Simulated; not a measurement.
Ba2ZnCu2Se2O2

Input file:

```
crystal:
  lattice:
    - [-2.0928909369, 2.0928909369, 9.6891647789]
    - [2.0928909369, -2.0928909369, 9.6891647789]
    - [2.0928909369, 2.0928909369, -9.6891647789]
  atoms:
    - { symbol: Ba, position: [0.0920205862, 0.0920205862, 0.0] }
    - { symbol: Ba, position: [0.9079794138, 0.9079794138, 0.0] }
    - { symbol: Zn, position: [0.5, 0.5, 0.0] }
    - { symbol: Cu, position: [0.75, 0.25, 0.5] }
    - { symbol: Cu, position: [0.25, 0.75, 0.5] }
    - { symbol: Se, position: [0.6764617626, 0.6764617626, 0.0] }
    - { symbol: Se, position: [0.3235382374, 0.3235382374, 0.0] }
    - { symbol: O, position: [0.0, 0.5, 0.5] }
    - { symbol: O, position: [0.5, 0.0, 0.5] }
basis:
  ecutwfc: 420
kpoints:
  mp_grid: { grid: [12, 12, 12] }
hamiltonian:
  xc: pbesol
scf:
  occupations: { method: gaussian, width: 0.01 }
output:
  forces: true
  stress: true
  eigenvalues: true
  write_density: true
  write_potential: true
  elf: true
  volumetric_format: npy
relax:
  adjacent_minimum: "off"
  f_tol: 0.005
  max_steps: 50
  cell: { stress_tol: 0.05 }
```

Launched as:

```sh
dft run input.yaml --threads 4 --pin off --max-ram 10240MiB --backend cpu --events-out ev --progress --plain --runs-dir out
```

Below, planes, directions and counts refer to the conventional cell (a = 4.12 Å, b = 4.12 Å, c = 18.90 Å, α = 90.00°, β = 90.00°, γ = 90.00°).

The fields are those of the run's last geometry, not of the input's.

Space group I4/mmm; a generated structure, not necessarily the stable one; computed without spin polarisation.

Method: DFT PBEsol, scalar-relativistic, plane waves, PAW.

What can the converged valence pseudo-density and electron localisation function tell about the bonding?

Answer. Zn–O (2.06 Å): ρ is about 0.51 e/Å³ halfway; the ELF peaks at about 0.80 in the valence shell of O, 0.6 Å from its nucleus, and is about 0.20 at the midpoint (no localised pair shows between them).
Cu–Se (2.49 Å): ρ at the midpoint is about 0.41 e/Å³; the ELF is about 0.45 at the midpoint.
Ba–O (2.70 Å): the density is about 0.26 e/Å³ at the midpoint; the ELF is about 0.15 at the midpoint (a largely ionic contact).

Does the calculation give a band gap?

Answer. It is gapped, with a Kohn–Sham gap of 0.33 eV on the k-point mesh, an upper bound to the gap of this method.

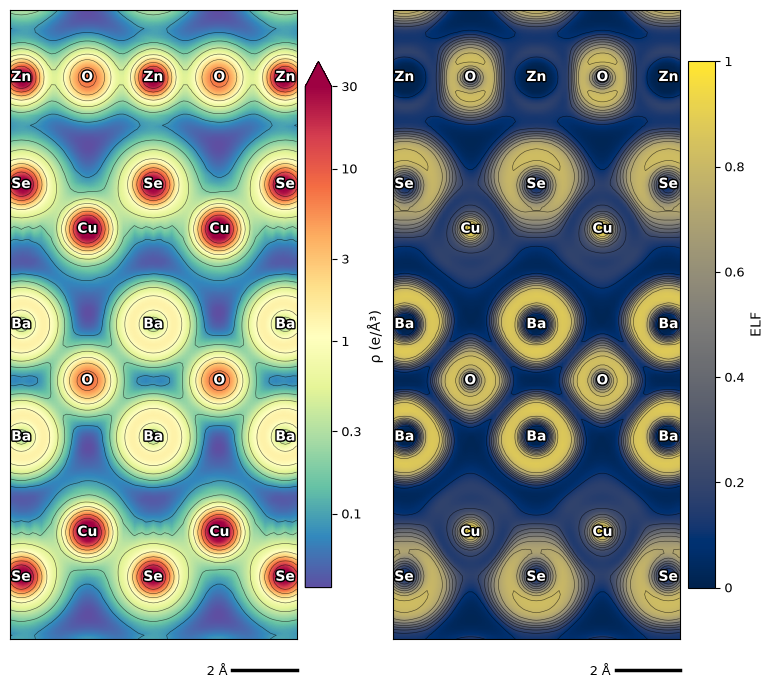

Computed valence pseudo-density and electron localisation function on the (100) plane of the conventional cell, in this order. 

Core electrons are frozen (PAW), and the valence fields are smoothed inside the atomic spheres.

A run of the PBEsol cell relaxation behind this (9 atoms in its input) took 1.9 min on 4 threads of AMD EPYC 9R45 (Zen 5), with a peak memory of 1.7 GiB. The host was shared, so the time is rough. The program was a development build.
